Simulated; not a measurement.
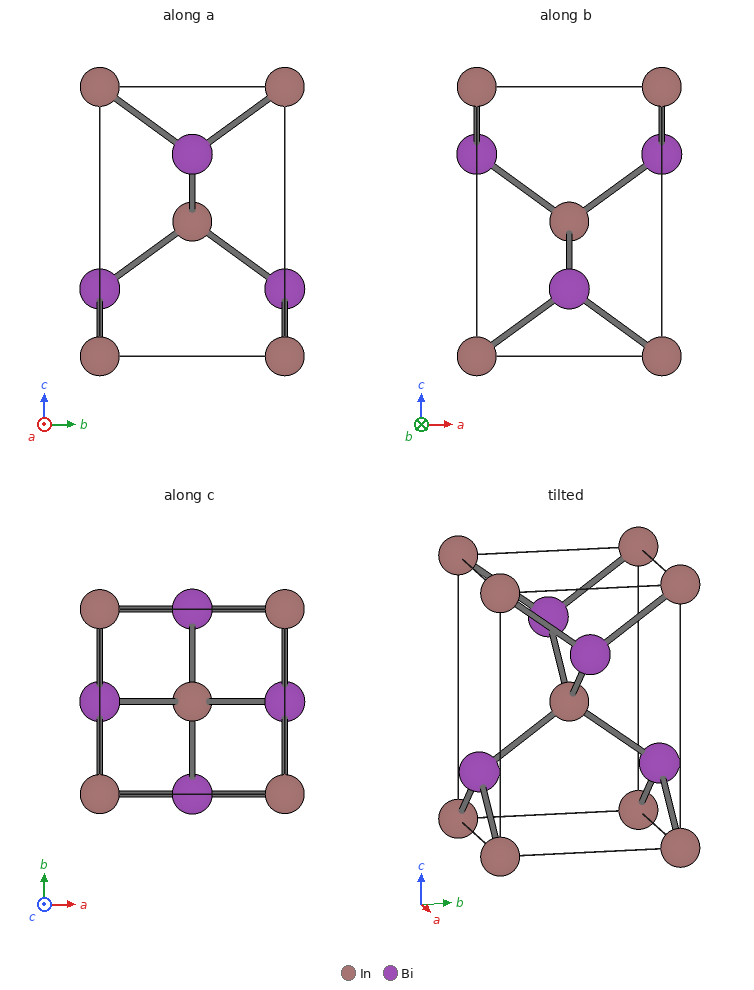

This ball-and-stick model is shown along the a axis, along the b axis, along the c axis and slightly off an axis. The lines enclose the conventional unit cell; boundary atoms appear with their images.

Lattice parameters: a = 4.643 Å, b = 4.643 Å, c = 6.762 Å, α = 90.00°, β = 90.00°, γ = 90.00°. Put a along x and b in the xy plane.

**Set out the cell and atoms as a POSCAR file.**

```
In Bi
1.0
     4.643    0.000    0.000
     0.000    4.643    0.000
     0.000    0.000    6.762
In Bi
2 2
Direct
  0.0000 0.0000 0.0000
  0.5000 0.5000 0.5000
  0.5000 0.0000 0.2500
  0.0000 0.5000 0.7500
```

Its origin is a structure type filled with these elements by a generator (whether the compound takes this form wasn't checked). The cell was then strained or its atoms displaced on purpose. A calculation with the program used it as input.

The r2SCAN single point behind this (2 atoms in its input) took 7 s of wall time on 4 threads of Arm Neoverse N1, with a peak memory of 0.63 GiB. The host was shared with other jobs. The program was a development build.
